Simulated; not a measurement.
## Band-structure calculation, with input and output: CaO

The run: band-structure calculation of CaO (2 atoms in the cell). Method and program: DFT, r2SCAN, plane waves, PAW, no spin polarisation.

The structure was built on a prototype by a generator. The geometry comes from this level: r2SCAN (a point of a series of strains). It belongs to a series of runs on one base structure; here: epitaxial_111 strain -4.0%. Figures and captions count atoms from 1; the log counts them from 0 in places.

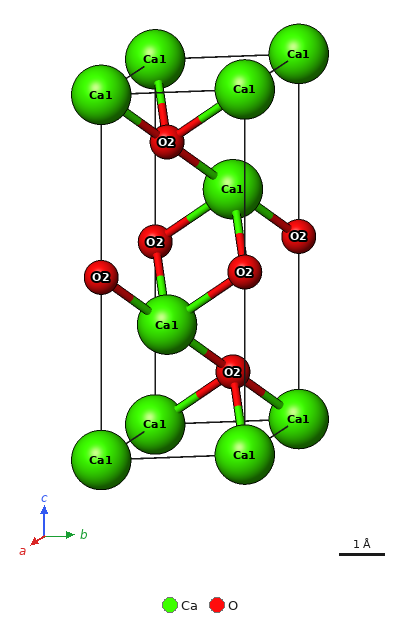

**Figure 1.** The structure (ball-and-stick view of the cell 3 times as large as that of the calculation, set on its symmetry axes, seen slightly off an axis; atoms are numbered from 1 in the order of the input). An atom can appear more than once, as a periodic image. Near neighbours in the periodic cell (some may lie outside the picture): Ca has 6 O at 2.35 Å; O has 6 Ca at 2.35 Å.

### Input
```yaml
crystal:
  lattice:
    - [0.1006070092, 2.4022551182, 2.4022551182]
    - [2.4022551182, 0.1006070092, 2.4022551182]
    - [2.4022551182, 2.4022551182, 0.1006070092]
  atoms:
    - { symbol: Ca, position: [0.0, 0.0, 0.0] }
    - { symbol: O, position: [0.5, 0.5, 0.5] }
kpoints:
  mp_grid: { grid: [10, 10, 10] }
  band_path:
    path:
      - [0.0, 0.0, 0.0]
      - [0.5, 0.0, 0.5]
      - [0.625, 0.25, 0.625]
      - [0.375, 0.375, 0.75]
      - [0.5, 0.5, 0.5]
      - [0.5, 0.25, 0.75]
      - [0.0, 0.5, 0.5]
    npoints: 1
hamiltonian:
  xc: r2scan
scf:
  occupations: { method: fixed }
  n_extra_bands: 4
output:
  forces: true
  stress: true
  eigenvalues: true
  write_density: true
  write_potential: true
  elf: true
  volumetric_format: npy
```

Run on 2 threads of AMD EPYC (Zen 3), 264 GiB of memory available, shared host.

Launched with:
```bash
dft run input.yaml --threads 2 --pin off --max-ram 18432MiB --backend cpu --events-out ev --progress --plain --runs-dir out
```

### What the program printed
```
scf.n_extra_bands = 4 over 8 filled bands (N_el = 16.0): the run solves 12 bands
Engine: dft, x86_64-unknown-linux-gnu
Pseudopotentials: kind: paw
Pseudopotential: Ca, paw, valence charge 10, recommended cutoff 500 eV (meta_gga), Ca.paw
Pseudopotential: O, paw, valence charge 6, recommended cutoff 500 eV (meta_gga), O.paw
Functional definition: r2SCAN
  parameter k0 = 0.174
  parameter k1 = 0.065
  parameter a1 = 4.9479
  exchange = r2scan_x(k0 = k0, k1 = k1, a1 = a1)
  correlation = r2scan_c
Crystal: 2 atoms, lattice volume = 25.985 Å³
Basis set: ecut = 500 eV, 665 PW (Γ), exchange–correlation on 100×100×100 points (64 copies of the dense FFT grid, shifted against one another)
Bands: 12, of which v1, the nominal top of the filled ones, is band 8 counted from 1 (7 counted from 0)
Symmetry: 12 space group operations
Space group: R-3m (ITA 166), of the structure as read, at distance tolerance 3.0e-5 Å
k-points: 116 of 1000
Non-local potential: Ca, projectors of the file, l = 0: 3, l = 1: 2, l = 2: 2
Non-local potential: O, projectors of the file, l = 0: 2, l = 1: 2, l = 2: 1
PAW form: soft (Blöchl's): semilocal exchange-correlation on the pseudo side does not see the compensation charge
PAW frozen core: Ca, regenerated for the run's functional (the file was generated under x = pbe(κ = 0.804, μ = 0.2195149727645171), c = pbe(β = 0.06672455060314922))
PAW frozen core: O, regenerated for the run's functional (the file was generated under x = pbe(κ = 0.804, μ = 0.2195149727645171), c = pbe(β = 0.06672455060314922))
PAW one-centre angular grid: Ca, 302 points (default); XC on 160 Gauss nodes
PAW one-centre angular grid: O, 302 points (default); XC on 160 Gauss nodes
Initial density: superposition of atomic densities (neutral atoms: chi_scale 0, normalization atom), corrected by the library's trained network
Initial wavefunctions: pseudopotential atomic-orbital guess
Functional: x = r2scan, c = r2scan; τ floored in thin density (d = 2e-4 eV/Å³)
SCF iter   1: F=—  HF=-2393.937651 eV  |F-HF|=—  |Δ(HF+E_count)|=         —  Δρ=1.10e-2  dr2=3.78e-2  dr2_τ=6.94e-2  ethr=1.77e-3  ⟨swp⟩=4.5  Hψ=8249  notcnv=0  defer=72
preconditioner: auto → none  [insulator: Δε(μ)=4.310 eV  Ē_g=19.527 eV  n_scr=8 (ndim 8)  ℏωp=27.3 eV  f_vac=0.000  ε∞_Penn≈2.9]
SCF iter   2: F=—  HF=-2394.023394 eV  |F-HF|=—  |Δ(HF+E_count)|=   8.57e-2  Δρ=9.60e-3  dr2=1.33e-2  dr2_τ=3.33e-3  ethr=2.36e-4  ⟨swp⟩=2.2  Hψ=3095  notcnv=0  defer=177
SCF iter   3: F=—  HF=-2394.020343 eV  |F-HF|=—  |Δ(HF+E_count)|=   3.05e-3  Δρ=2.53e-3  dr2=8.10e-4  dr2_τ=8.30e-5  ethr=8.33e-5  ⟨swp⟩=2.0  Hψ=1977  notcnv=0  defer=227
SCF iter   4: F=—  HF=-2394.020254 eV  |F-HF|=—  |Δ(HF+E_count)|=   8.88e-5  Δρ=5.37e-4  dr2=2.41e-5  dr2_τ=8.92e-6  ethr=5.06e-6  ⟨swp⟩=2.8  Hψ=2309  notcnv=0  defer=229
SCF iter   5: F=—  HF=-2394.020258 eV  |F-HF|=—  |Δ(HF+E_count)|=   3.82e-6  Δρ=7.26e-5  dr2=3.02e-7  dr2_τ=1.10e-7  ethr=1.51e-7  ⟨swp⟩=2.0  Hψ=1760  notcnv=0  defer=17
SCF iter   6: F=-2394.020259 eV  HF=-2394.020259 eV  |F-HF|=1.03e-10  |Δ(HF+E_count)|=   3.73e-7  Δρ=7.34e-6  dr2=4.42e-9  dr2_τ=1.11e-9  ethr=6.25e-10  ⟨swp⟩=9.9  Hψ=11192  notcnv=0
SCF 1 converged in 6 iterations: F = -2394.020259 eV  dr2 = 4.42e-9
  greatest PAW one-centre occupation: 0.995 electrons in one spin orbital (limit 2), on the Ca atom at site 0 (counted from 0), in its partial waves of l = 0
```

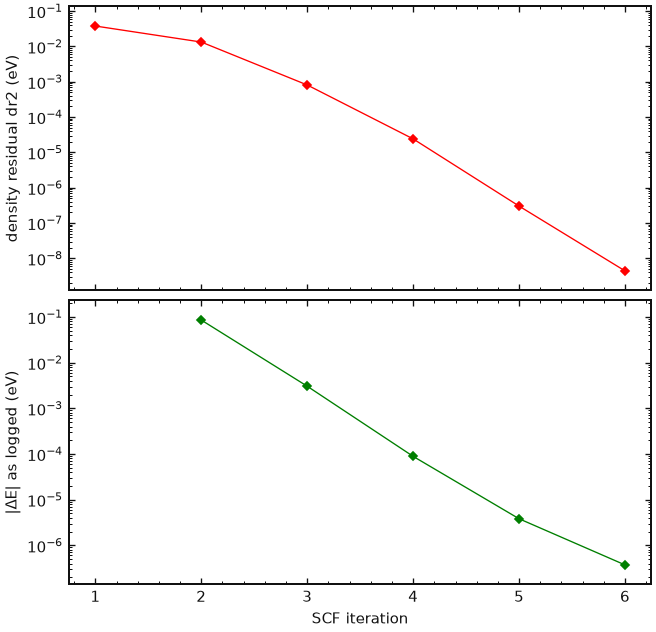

**Figure 2.** Convergence of the self-consistent field: density residual dr2 and size of the energy change against the SCF iteration. The residual falls at every step.

```
NSCF: frozen V_eff on 7 k-points
SCF converged after 6 iterations
Free energy (F): -2394.020259 eV
Harris-Foulkes:  -2394.020259 eV  (|F-HF|=1.03e-10)
Internal energy: -2394.020259 eV  (E = F + TS)
E sigma→0 (E₀):  -2394.020259 eV
Fermi energy:    8.205726 eV
--- Per-component energies (eV) ---
  E_band       = -100.732963
  E_kinetic    = 459.420802
  E_local      = -855.830381  (includes V_loc(G=0)·N_el)
  E_nonlocal   = 110.695815
  E_hartree    = 284.161892
  E_xc         = -212.989887
  E_vxc        = -303.598219  (∫ρ·V_xc dr)
  E_paw        = -1023.899093  (= ΣΔE_a)
  E_vpaw       = -98.319041  (= ΣTr[D̂ρ^β])
  E_aug_tail   = 0.000988  (compensation charges beyond the density's cutoff)
  E_vtau       = 18.572985  (kinetic-family band-sum trace: ∫τ·v_τ [+ j·A + Jᵃ·Aᵃ] dr)
  E_ewald      = -1155.327789
  E_core_change = -0.252606  (= ΣΔE_core)
  E_smearing   = -0.000000  (= −TS)
  E_closure    = 0.000000  (closes the sum)
  Σ components = -2394.020259   (vs F -2394.020259, Δ=0.00e0)
--- Forces (eV/Å), atoms counted from 1 ---
  atom   1  Ca     0.00000000    -0.00000000     0.00000000
  atom   2  O     -0.00000000    -0.00000000    -0.00000000
  max |Σ_I F_I| component: 1.68e-29 eV/Å
--- Stress (GPa, compression-positive) ---
        7.585666      -3.793385      -3.793385
       -3.793385       7.585666      -3.793385
       -3.793385      -3.793385       7.585666
  P = ⅓ Tr σ = 7.5857 GPa (75.857 kbar)
--- Band table (eV; the first three rows and the last of 116) ---
  k-point 0: bands = ["-30.7111", "-10.5564", "-10.5392", "-10.5392", "-8.4786", "7.9706", "8.2057", "8.2057", "13.9428", "14.8654", "15.2931", "15.2931"]
  k-point 1: bands = ["-30.6973", "-10.7693", "-10.5582", "-10.5483", "-8.2502", "7.7665", "7.8765", "8.0555", "14.3283", "15.1567", "15.2271", "15.4936"]
  k-point 2: bands = ["-30.6609", "-11.2314", "-10.5719", "-10.5677", "-7.7867", "7.0040", "7.4274", "7.6939", "15.0324", "15.2897", "16.0312", "16.0546"]
  k-point 115: bands = ["-30.6019", "-12.0733", "-10.5762", "-10.5762", "-6.8497", "5.3569", "7.0387", "7.0387", "15.9195", "17.2349", "17.2349", "17.9252"]
```

### File bands.tsv
```
# k_distance	band_0	band_1	band_2	band_3	band_4	band_5	band_6	band_7	band_8	band_9	band_10	band_11
# fermi_ev = 8.205726
# lock_threshold_ev = 1e-6
# [0, 0, 0] at k_distance = 0.000000
# [0.5, 0, 0.5] at k_distance = 1.337522
# [0.625, 0.25, 0.625] at k_distance = 1.800514
# [0.375, 0.375, 0.75] at k_distance = 2.636361
# [0.5, 0.5, 0.5] at k_distance = 3.472208
# [0.5, 0.25, 0.75] at k_distance = 4.437360
# [0, 0.5, 0.5] at k_distance = 5.957321
# levels_relative_to = fermi_ev
# free_energy_ev = -2394.020259
# largest_residual_norms_ev = 1.313e-3 9.139e-4 9.982e-4 1.271e-3 3.261e-4 9.057e-4 9.027e-4 1.349e-3 6.326e-4 5.478e-4 1.063e-3 1.886e-3
0.000000	-38.916791	-18.762090	-18.744905	-18.744905	-16.684365	-0.235145	0.000000	0.000000	5.737115	6.659688	7.087364	7.087364
1.337522	-38.739505	-19.513856	-19.031515	-19.009988	-16.467759	-1.365195	-0.537969	-0.344903	4.059962	9.124271	9.874461	10.536328
1.800514	-38.746491	-19.560733	-19.349910	-18.939541	-15.900642	-1.498730	-1.287347	-0.779996	5.584956	9.022389	9.607244	10.011232
2.636361	-38.746491	-19.560733	-19.349910	-18.939541	-15.900642	-1.498730	-1.287347	-0.779996	5.584956	9.022389	9.607244	10.011232
3.472208	-38.807595	-20.279060	-18.781878	-18.781878	-15.055428	-2.848820	-1.167006	-1.167006	7.713725	9.029135	9.029135	9.719464
4.437360	-38.737905	-19.388557	-19.335548	-19.193252	-15.876213	-1.473326	-1.190546	-1.069753	6.930453	7.105984	9.445756	10.512260
5.957321	-38.739505	-19.513856	-19.031515	-19.009988	-16.467759	-1.365195	-0.537969	-0.344903	4.059962	9.124271	9.874461	10.536328
```

### File rho_z.tsv
```
# z_ang	rho[e/angstrom^3]
# format = dft-planar-average/11
# lattice	0.100607009	2.402255118	2.402255118
# lattice	2.402255118	0.100607009	2.402255118
# lattice	2.402255118	2.402255118	0.100607009
# sites	2
# site	20	0.000000000	0.000000000	0.000000000
# site	8	2.452558623	2.452558623	2.452558623
0.000000	8.717770e-1
0.135952	8.496895e-1
0.271903	7.861846e-1
0.407855	6.906730e-1
0.543807	5.813789e-1
0.679758	4.826200e-1
0.815710	4.169107e-1
0.951662	4.002341e-1
1.087613	4.385746e-1
1.223565	5.216401e-1
1.359516	6.228335e-1
1.495468	7.102891e-1
1.631420	7.597512e-1
1.767371	7.597512e-1
1.903323	7.102891e-1
2.039275	6.228335e-1
2.175226	5.216401e-1
2.311178	4.385746e-1
2.447130	4.002341e-1
2.583081	4.169107e-1
2.719033	4.826200e-1
2.854985	5.813789e-1
2.990936	6.906730e-1
3.126888	7.861846e-1
3.262839	8.496895e-1
```

### File v_z.tsv
```
# z_ang	v_es[eV]	v_tot[eV]
# format = dft-planar-average/11
# xc	r2scan
# density_cutoff_ev	2000
# datasets	Ca=:simpson_from_first_knot:soft:shift=0	O=:simpson_from_first_knot:soft:shift=0
# lattice	0.100607009	2.402255118	2.402255118
# lattice	2.402255118	0.100607009	2.402255118
# lattice	2.402255118	2.402255118	0.100607009
# sites	2
# site	20	0.000000000	0.000000000	0.000000000
# site	8	2.452558623	2.452558623	2.452558623
0.000000	-1.407281e0	-1.332647e1
0.135952	-1.097209e0	-1.299517e1
0.271903	-2.127469e-1	-1.200945e1
0.407855	1.152390e0	-1.043494e1
0.543807	2.814126e0	-8.488874e0
0.679758	4.600435e0	-6.430352e0
0.815710	6.100156e0	-4.778412e0
0.951662	6.818499e0	-4.004360e0
1.087613	6.916072e0	-3.894551e0
1.223565	6.703335e0	-4.253600e0
1.359516	6.302412e0	-4.975883e0
1.495468	5.881884e0	-5.660722e0
1.631420	5.628414e0	-6.000641e0
1.767371	5.628414e0	-6.000641e0
1.903323	5.881884e0	-5.660722e0
2.039275	6.302412e0	-4.975883e0
2.175226	6.703335e0	-4.253600e0
2.311178	6.916072e0	-3.894551e0
2.447130	6.818499e0	-4.004360e0
2.583081	6.100156e0	-4.778412e0
2.719033	4.600435e0	-6.430352e0
2.854985	2.814126e0	-8.488874e0
2.990936	1.152390e0	-1.043494e1
3.126888	-2.127469e-1	-1.200945e1
3.262839	-1.097209e0	-1.299517e1
```

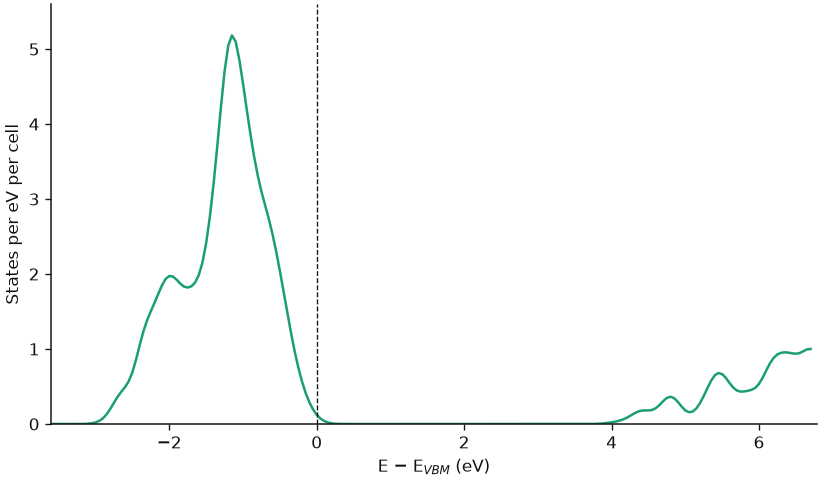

**Figure 3.** Density of states (the curve is built from the levels of the k mesh with Gaussians 0.3 eV wide, which also blur the band edges), with energies from the valence-band top. There is a gap of 4.06 eV on the k-point mesh. Small ripples come from the finite k-point mesh.

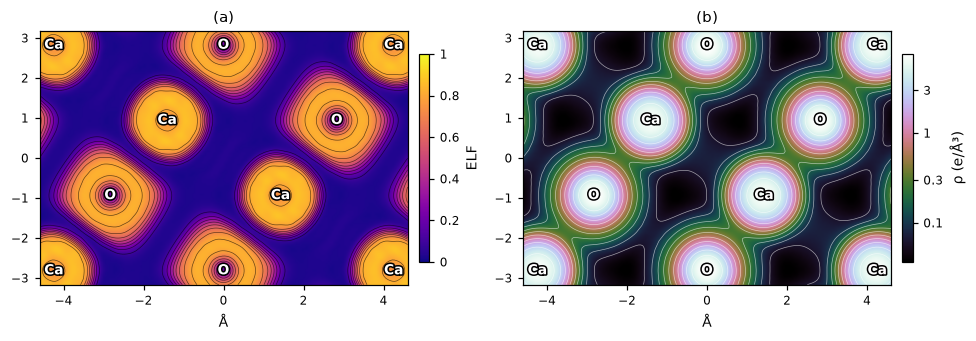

**Figure 4.** (a) electron localisation function; (b) valence pseudo-density on the (110) plane of the conventional cell. Atoms in the plane: Ca and O. Away from the nuclei the density in this plane falls to 0.04 e/Å³ at its lowest. The strong features right at Ca lie inside the PAW spheres (semicore, d or f shells) and say nothing about bonding. In a PAW calculation such maps are meaningful between the atoms, not at the nuclei.

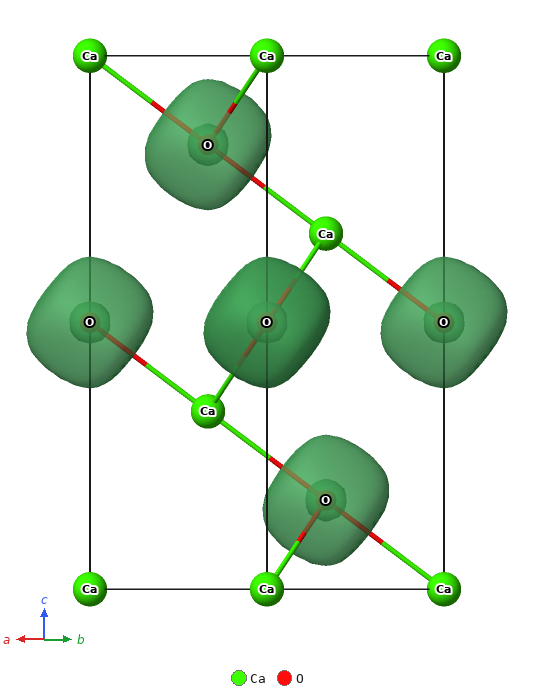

**Figure 5.** Isosurface of the electron localisation function at 0.65 (green), seen along [110]. Core shells and regions of very low density are left out. Sticks mark near contacts. The outline is the cell set on symmetry axes. Values along some short contacts: Ca–O (2.35 Å): the ELF is about 0.10 at the midpoint (a largely ionic contact).

### Summary

| quantity | value |
| --- | --- |
| outcome | converged |
| space group (tolerance 0.01 Å) | R-3m (166) |
| electrons treated | 16 |
| free energy | −2394.0203 eV |
| Fermi energy | 8.206 eV |
| gap on the k-point mesh | 4.06 eV |
| pressure | 7.59 GPa |
| largest force (length of the vector) | under 0.001 eV/Å |
| wall time | 2.1 s (CPU time 3.8 s) |
| peak memory | 0.53 GiB |

The cell is under a pressure of 7.6 GPa at this level, so it is not at its volume of zero pressure.
